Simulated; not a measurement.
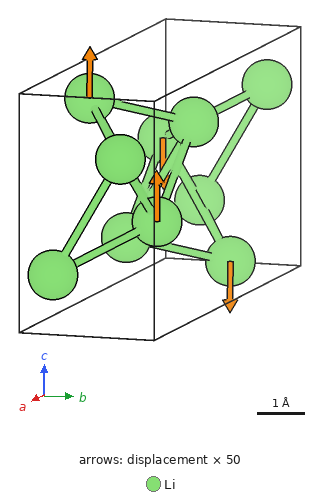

This is a relaxation of a crystal of Li (a generated structure, set up in Pnma). The starting structure is drawn; orange arrows show the displacements (the part carried along by the change of the cell is left out), magnified 50 times.

A ball-and-stick model of the cell of the calculation, seen slightly off an axis.

Method: DFT PBE, scalar-relativistic, plane waves, PAW.

Input
```yaml
crystal:
  lattice:
    - [9.9841725115, 0.0, 0.0]
    - [0.0, 3.0826998591, 0.0]
    - [0.0, 0.0, 5.2551313533]
  atoms:
    - { symbol: Li, position: [0.250050398, 0.25, 0.589042906] }
    - { symbol: Li, position: [0.249949602, 0.75, 0.089042906] }
    - { symbol: Li, position: [0.750050398, 0.25, 0.910957094] }
    - { symbol: Li, position: [0.749949602, 0.75, 0.410957094] }
    - { symbol: Li, position: [7.6606e-06, 0.75, 0.7499369172] }
    - { symbol: Li, position: [0.4999923394, 0.25, 0.2499369172] }
    - { symbol: Li, position: [0.5000076606, 0.75, 0.7500630828] }
    - { symbol: Li, position: [0.9999923394, 0.25, 0.2500630828] }
basis:
  ecutwfc: 420
kpoints:
  mp_grid: { grid: [4, 12, 8] }
hamiltonian:
  xc: pbe
scf:
  occupations: { method: fermi_dirac, width: 0.15 }
output:
  forces: true
  stress: true
  eigenvalues: true
relax:
  adjacent_minimum: "off"
  f_tol: 0.001
  max_steps: 60
  cell: { stress_tol: 0.01 }
```

Launched with:
```bash
dft run input.yaml --threads 1 --pin off --max-ram 2560MiB --backend cpu --events-out ev --progress --plain --runs-dir out
```

### What did the optimiser do to the structure, and how much energy did it gain?

The largest moves relative to the cell, 0.023 Å, are those of Li1, Li2, Li3 and Li4. Li3 goes along +c. Cell: a 9.984 → 10.001 Å (+0.2 %), b 3.083 → 3.066 Å (−0.5 %), c 5.255 → 5.289 Å (+0.7 %). Volume +0.3 %. Some distances before and after: Li1–Li1 3.083 → 3.066 Å, Li1–Li2 3.046 → 3.057 Å. The space group, which depends on the tolerance, stays Cmcm (No. 63). The energy falls by less than 0.05 meV per atom in 5 accepted moves (8 points after the start). The largest force component goes from 0.0011 to under 0.0001 eV/Å. Pressure: 0.04 GPa at the start and 0.00 GPa at the end. The line search rejected the trial steps at points 3, 6 of the run, counted from 0. At 1 point the geometry stayed and the basis and grid were re-selected for the new cell (energy shift of less than 0.05 meV per atom at most each time).

The PBE cell relaxation behind this (8 atoms in its input) took 3.1 min of wall time on one thread of Arm Neoverse V1, with a peak memory of 0.56 GiB. The host was shared, and the program was a development build.
